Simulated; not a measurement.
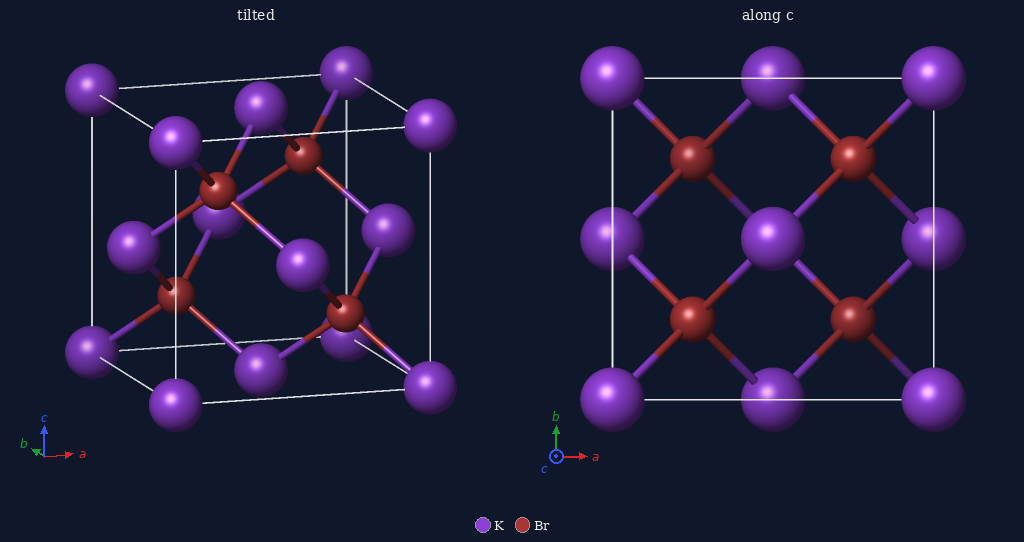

The figure gives a ball-and-stick picture of the atoms, viewed slightly off an axis and along the c axis. The conventional unit cell is drawn as a box.

KBr, zinc blende (sphalerite type), space group F-43m (No. 216), a = 7.441 Å, b = 7.441 Å, c = 7.441 Å, α = 90.00°, β = 90.00°, γ = 90.00°. The model was built from a structure type filled with these elements by a generator (whether the compound takes this form wasn't checked). Earlier steps of the study may have refined or changed the cell and positions. It was run through an electronic-structure code as a DFT input.

This one geometry was computed with an electronic-structure code (DFT, plane waves, PAW) at three levels of theory: PBEsol, HSE06 and PBE.

How does the band gap change with the level of theory?

Answer. PBE: a gap of 4.24 eV, indirect; PBEsol: a gap of 4.26 eV, indirect; HSE06: a gap of 5.34 eV, indirect.

Collect the results in a table.

Answer.
| level | cutoff (eV) | k-mesh of the run's cell | gap (eV) | pressure (GPa) |
| --- | --- | --- | --- | --- |
| PBEsol | 420 | 6×6×6 | 4.26 | -0.5 |
| HSE06 | 420 | 4×4×4 | 5.34 | -0.1 |
| PBE | 420 | 6×6×6 | 4.24 | 0.0 |

Gaps are taken on the k-mesh, the band path or extra points of each run.

Wall-clock times with 2 atoms in the input: PBE single point, 21 s; PBEsol single point, 21 s; HSE06 single point, 2.8 min. They ran on one thread of Arm Neoverse V1. Each time covers all that its run computed. The hosts were shared, so the times are rough. The program was a development build.
